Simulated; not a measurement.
**Band-structure calculation of CaFe2P2 (part 3 of 3)**

Continued. System: CaFe2P2 (I4/mmm, 5 atoms in the cell). Method: DFT r2SCAN, scalar-relativistic, plane waves, PAW, spin-polarised; cutoff 500 eV, 10×10×10 k-mesh, Gaussian smearing of 0.05 eV, collinear spins.

Geometry of the input (Å; fractional positions):
```
-1.8988  1.8988  4.9712
1.8988  -1.8988  4.9712
1.8988  1.8988  -4.9712
Ca 0.0000  0.0000  0.0000
Fe 0.7500  0.2500  0.5000
Fe 0.2500  0.7500  0.5000
P  0.3570  0.3570  -0.0000
P  0.6430  0.6430  0.0000
```

Output, continued
```
  k-point 2 ↑: bands = ["-76.4136", "-76.3973", "-41.3263", "-41.2727", "-41.2451", "-41.1912", "-41.0000", "-40.9806", "-28.7660", "-8.9935", "-8.9801", "-8.9292", "0.3028", "2.6844", "7.2070", "8.4101", "8.6786", "9.2028", "9.7226", "10.0087", "10.8078", "12.4524", "12.5446", "12.6519", "12.8213", "12.9108", "13.8519", "14.5889", "14.9257", "17.6412", "17.8224", "18.2261", "18.3378", "18.9578", "19.4166", "19.4302", "21.3140", "21.8692", "21.9360", "22.3806", "23.7521", "23.8409", "24.2361", "24.6650", "25.5714", "26.7959"]
  k-point 101 ↓: bands = ["-76.4179", "-76.3930", "-41.3200", "-41.3200", "-41.1957", "-41.1957", "-41.0055", "-40.9756", "-28.7711", "-8.9641", "-8.9424", "-8.9424", "0.5162", "1.3159", "7.3333", "9.2263", "9.2263", "9.6905", "9.6905", "9.8390", "10.4883", "11.9810", "13.0001", "13.5236", "13.5236", "13.9674", "14.3308", "15.3452", "15.8387", "17.1042", "17.1042", "17.8501", "18.0533", "18.9091", "18.9091", "19.1002", "19.8237", "19.8935", "19.8935", "21.2739", "21.3310", "25.0432", "25.7750", "26.7413", "27.3822", "27.3822"]
--- Löwdin populations: 5 sites ---
  site symbol       q [e]    m [muB]
     0     Ca      8.4229     0.0000
     1     Fe     15.8830     0.0000
     2     Fe     15.8830     0.0000
     3      P      5.3815     0.0000
     4      P      5.3815     0.0000
  spilling = 0.020156 (of n_electrons = 52.000000)
--- Bader charges: 5 sites ---
  site symbol  charge [e]  shift [e]    m [muB]
     0     Ca      1.3984     0.0000     0.0000
     1     Fe      0.1458     0.0063     0.0000
     2     Fe      0.1458     0.0063     0.0000
     3      P     -0.8450     0.0062     0.0000
     4      P     -0.8450     0.0062     0.0000
  estimated error of the sums over rays = 6.5e-4 e
```

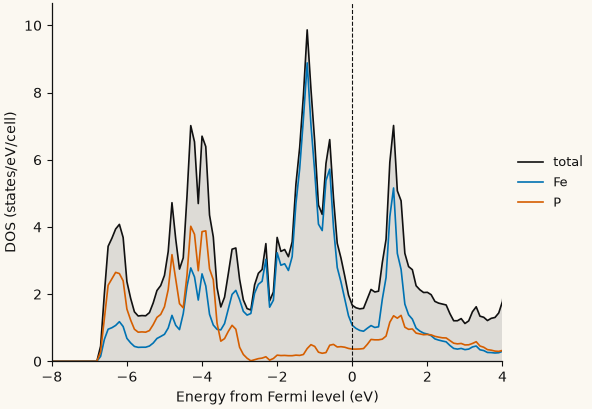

Fig. 1: Density of states (projected on Löwdin-orthogonalised atomic shells), with energies from the Fermi level. There are states at the Fermi level: a metal at this level of theory.

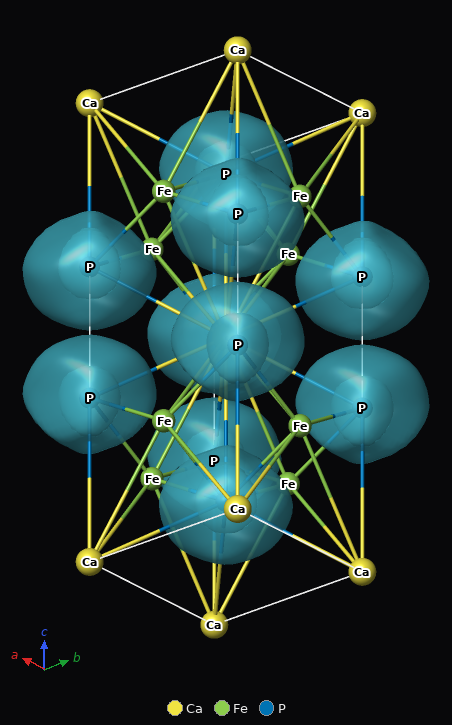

Fig. 2: Isosurface of the ELF at 0.6 (cyan), seen at an oblique angle. Only the valence region is drawn (cores and ρ < 0.01 e/Å³ removed). Sticks mark near contacts. The outline is the cell set on symmetry axes. Profiles from the grid: Fe–P (2.18 Å): the ELF is about 0.45 at the midpoint. Ca–P (3.04 Å): the ELF is about 0.20 at the midpoint; no shared pair; the contact is polar. In a PAW calculation such maps are meaningful between the atoms, not at the nuclei.

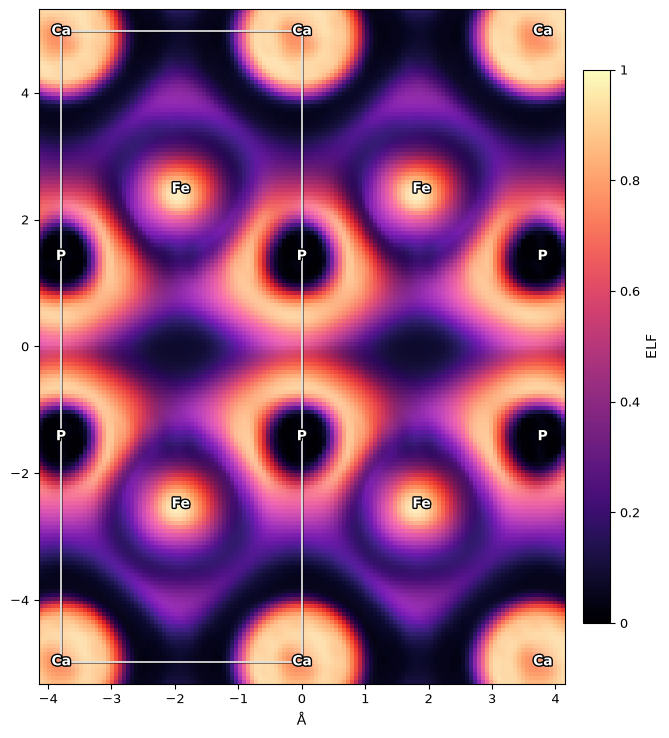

Fig. 3: ELF on the (010) plane of the conventional cell. Atoms in the plane: Ca, Fe and P. Fe–P (2.18 Å): the ELF is about 0.45 at the midpoint. Ca–Fe (3.13 Å): the ELF is about 0.15 at the midpoint; no localised pair between them. The strong features right at Ca and Fe lie inside the PAW spheres (semicore, d or f shells) and say nothing about bonding.

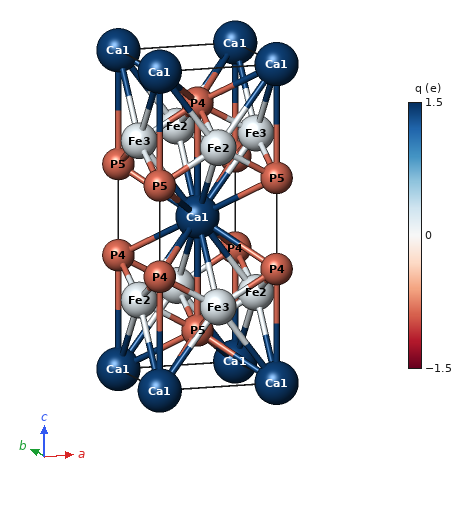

Fig. 4: Bader charges, as the colour of each atom (ball-and-stick view of the cell 2 times as large as that of the calculation, set on its symmetry axes, seen slightly off an axis; atoms are numbered from 1 in the order of the input). By element: Ca +1.40, Fe +0.15 and P −0.84 e.

Time and hardware: the r2SCAN single point behind this (5 atoms in its input) needed 48 s of wall time on 4 threads of AMD EPYC 9R45 (Zen 5), with a peak memory of 1.4 GiB. Command: `dft run input.yaml --threads 4 --pin off --max-ram 7168MiB --backend cpu --events-out ev --progress --plain --runs-dir out`. The host was shared with other jobs. The program was a development build.
